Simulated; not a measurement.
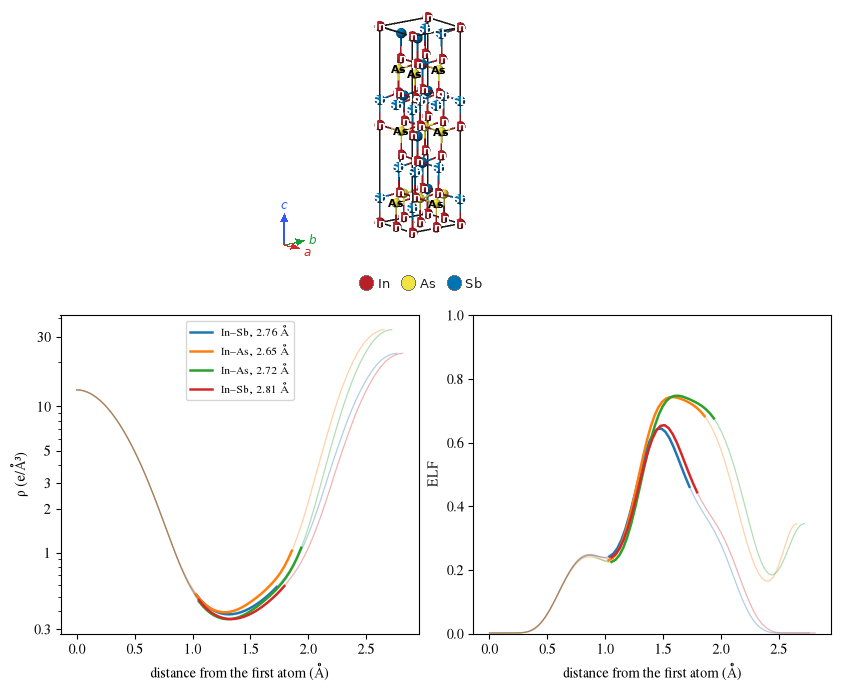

The picture shows: In8Sb5As3. Valence pseudo-density and electron localisation function along straight lines between neighbouring atoms. Thin, pale parts lie inside the atomic spheres. The structure is drawn too.

Space group R3m; a generated structure, not necessarily the stable one.

All numbers below come from an electronic-structure code, DFT PBEsol, scalar-relativistic, plane waves, PAW.

The density is the valence pseudo-density of a PAW calculation; it isn't the true density close to the nuclei.

> Compare the contacts.

In–Sb (2.76 Å): ρ is about 0.38 e/Å³ halfway; the ELF peaks at about 0.65 between the atoms.
In–As (2.65 Å): ρ is about 0.39 e/Å³ halfway; the ELF peaks at about 0.75 between the atoms.
In–As (2.72 Å): the density is about 0.35 e/Å³ at the midpoint; the ELF peaks at about 0.75 between the atoms.
In–Sb (2.81 Å): ρ at the midpoint is about 0.36 e/Å³; the ELF peaks at about 0.65 between the atoms.

Time and hardware: the PBEsol cell relaxation behind this (16 atoms in its input) needed 3.8 min (wall time) on 4 threads of Intel Xeon Platinum 8488C (Sapphire Rapids), with a peak memory of 2.8 GiB. The host was shared, so the time is rough. The program was a development build.
